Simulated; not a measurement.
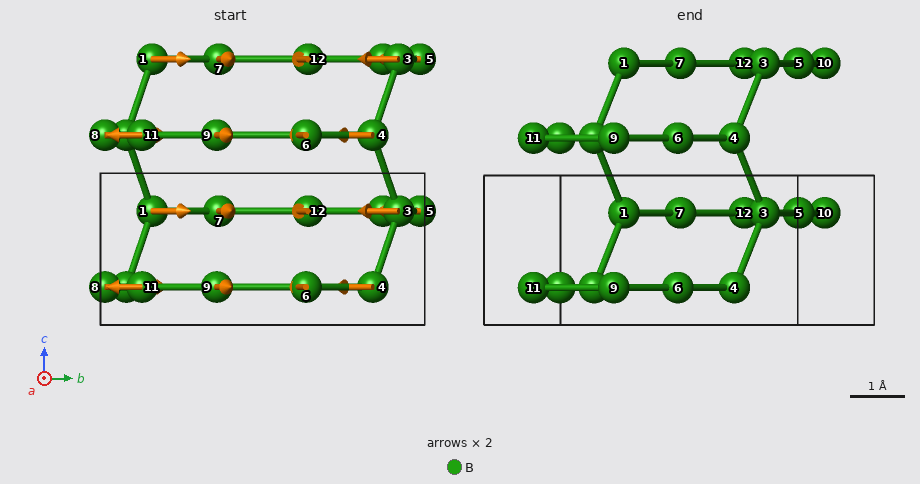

The structure of solid B (a generated structure, set up in Cmcm) (coarse preliminary run) before (left) and after (right) a relaxation, at one scale. The orange arrows give the displacements (the part carried along by the change of the cell is left out), magnified 2 times.

A ball-and-stick model of the cell of the calculation, repeated 1 × 1 × 2 with one cell outlined, seen along the a axis.

The calculation used DFT PBE, scalar-relativistic, plane waves, PAW.

The input:
```yaml
crystal:
  lattice:
    - [3.52872913, -5.82408269, 0.0]
    - [3.52872913, 5.82408269, 0.0]
    - [0.0, 0.0, 2.82799512]
  atoms:
    - { symbol: B, position: [0.08004291, 0.1597022, 0.75] }
    - { symbol: B, position: [0.1597022, 0.08004291, 0.25] }
    - { symbol: B, position: [0.8402978, 0.91995709, 0.75] }
    - { symbol: B, position: [0.91995709, 0.8402978, 0.25] }
    - { symbol: B, position: [0.63418949, 0.98615356, 0.75] }
    - { symbol: B, position: [0.98615356, 0.63418949, 0.25] }
    - { symbol: B, position: [0.01384644, 0.36581051, 0.75] }
    - { symbol: B, position: [0.36581051, 0.01384644, 0.25] }
    - { symbol: B, position: [0.87159838, 0.35869266, 0.25] }
    - { symbol: B, position: [0.35869266, 0.87159838, 0.75] }
    - { symbol: B, position: [0.64130734, 0.12840162, 0.25] }
    - { symbol: B, position: [0.12840162, 0.64130734, 0.75] }
basis:
  ecutwfc: 420
kpoints:
  mp_grid: { grid: [4, 4, 6] }
hamiltonian:
  xc: pbe
scf:
  occupations: { method: gaussian, width: 0.1 }
  lower_state_search: "off"
output:
  forces: true
  stress: true
  eigenvalues: true
relax:
  adjacent_minimum: "off"
  f_tol: 0.04
  max_steps: 70
  cell: { stress_tol: 0.4 }
```

Run as
```bash
dft run input.yaml --threads 1 --pin off --max-ram 2560MiB --backend cpu --events-out ev --progress --plain --runs-dir out
```

What changed between the two?

After 18 accepted moves (23 points after the start) the energy has fallen by 574 meV per atom. The largest force component goes from 1.4 to 0.013 eV/Å. The pressure goes from 18.33 to 0.01 GPa. The line search rejected the trial steps at points 10, 15, 18 of the run, counted from 0. The SCF was repeated twice at an unchanged geometry on a basis and grid sized afresh for the cell, which shifted the energy by 6.5 meV per atom at most. The largest moves relative to the cell, 0.44 Å, are those of 8 atoms (B1, B2, B3, B4 and others). B3 goes along [−1 −1 0]. The drawn cell changes as follows: a = b 6.810 → 7.472 Å (+9.7 %), c 2.828 → 2.784 Å (−1.6 %), γ 117.6° → 139.5°; the volume changes by −13.2 %. Among the contacts that change: B10–B11 2.376 → 1.720 Å, B1–B3 1.692 → 2.118 Å, B10–B12 1.625 → 1.748 Å, B5–B11 1.702 → 1.796 Å. Among the angles between lasting bonds that change: B7–B12–B10 145.7° → 104.2°, B1–B7–B12 141.5° → 174.1°, B9–B7–B12 89.8° → 59.3°. The space group stays Cmcm (No. 63). Cost: 2.8 min on 1 thread of Arm Neoverse V1 (shared host), peak memory 0.38 GiB.

Limits of the set-up: the k-point mesh may be coarse for a cell with partly filled bands.
